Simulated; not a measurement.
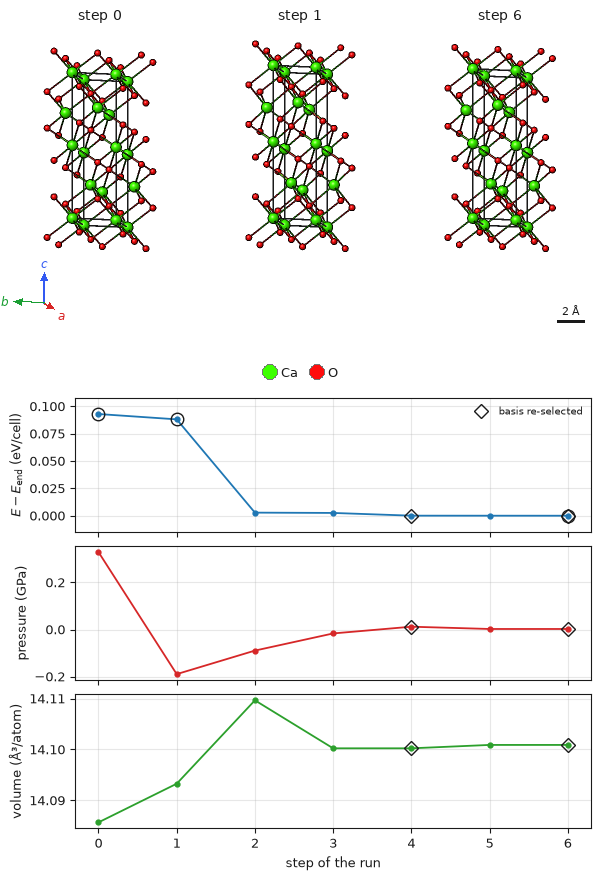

Frames of a relaxation of solid CaO (a generated structure, set up in P6_3/mmc), marked on the history of the run. The picture is a ball-and-stick view of the cell of the calculation, seen from a free direction.

Case: stacking ABAC.

Computed with DFT PBE, scalar-relativistic, plane waves, PAW. Set-up: plane-wave cutoff 420 eV; k-point mesh 9 × 9 × 3; occupations gaussian; smearing width 0.02 eV; no spin polarisation; cell and atoms relaxed; force threshold 0.01 eV/Å; at most 45 steps.

Q: What happens along the run?

A: The largest moves relative to the cell, 0.029 Å, are those of O atoms. Ca stays in place. The volume changes by +0.1 %, with a = b 3.415 → 3.376 Å (−1.2 %), c 11.155 → 11.431 Å (+2.5 %). Some distances before and after: Ca–Ca 3.415 → 3.459 Å, Ca–Ca 3.415 → 3.376 Å, Ca–O 2.415 → 2.434 Å, Ca–O 2.415 → 2.400 Å. Among the angles between lasting bonds that change: O–Ca–O 70.5° → 73.6°, Ca–O–Ca 90.0° → 87.8°, O–Ca–O 90.0° → 87.8°. The space group stays P6_3/mmc (No. 194). The energy falls by 93.0 meV per cell of the calculation in 4 accepted moves (6 points after the start). The largest force component goes from 0.5 to 0.00032 eV/Å. Pressure: 0.33 GPa at the start and 0.00 GPa at the end. At 2 points the geometry stayed and the basis and grid were re-selected for the new cell (energy shift of 2.5 meV per cell of the calculation at most each time). The run took 43 s on 1 thread of Arm Neoverse V1 (shared host), peak memory 0.39 GiB. From step 0 to 1: O atoms move most (0.05 Å), energy −4.9 meV per cell of the calculation. From step 1 to 6: O atoms move most (0.02 Å), energy −88.1 meV per cell of the calculation.

```json
{"step": "0", "E − E(0), meV/atom": "0.00", "largest force component, eV/Å": "0.4975", "pressure, GPa": "0.33", "volume, Å³/atom": "14.086", "note": ""}
{"step": "1", "E − E(0), meV/atom": "-0.61", "largest force component, eV/Å": "0.3863", "pressure, GPa": "-0.19", "volume, Å³/atom": "14.093", "note": ""}
{"step": "2", "E − E(0), meV/atom": "-11.27", "largest force component, eV/Å": "0.0210", "pressure, GPa": "-0.09", "volume, Å³/atom": "14.110", "note": ""}
{"step": "3", "E − E(0), meV/atom": "-11.30", "largest force component, eV/Å": "0.0060", "pressure, GPa": "-0.02", "volume, Å³/atom": "14.100", "note": ""}
{"step": "4", "E − E(0), meV/atom": "-11.62", "largest force component, eV/Å": "0.0061", "pressure, GPa": "0.01", "volume, Å³/atom": "14.100", "note": "same geometry, new basis"}
{"step": "5", "E − E(0), meV/atom": "-11.62", "largest force component, eV/Å": "0.0003", "pressure, GPa": "0.00", "volume, Å³/atom": "14.101", "note": ""}
{"step": "6", "E − E(0), meV/atom": "-11.62", "largest force component, eV/Å": "0.0003", "pressure, GPa": "0.00", "volume, Å³/atom": "14.101", "note": "same geometry, new basis"}
```
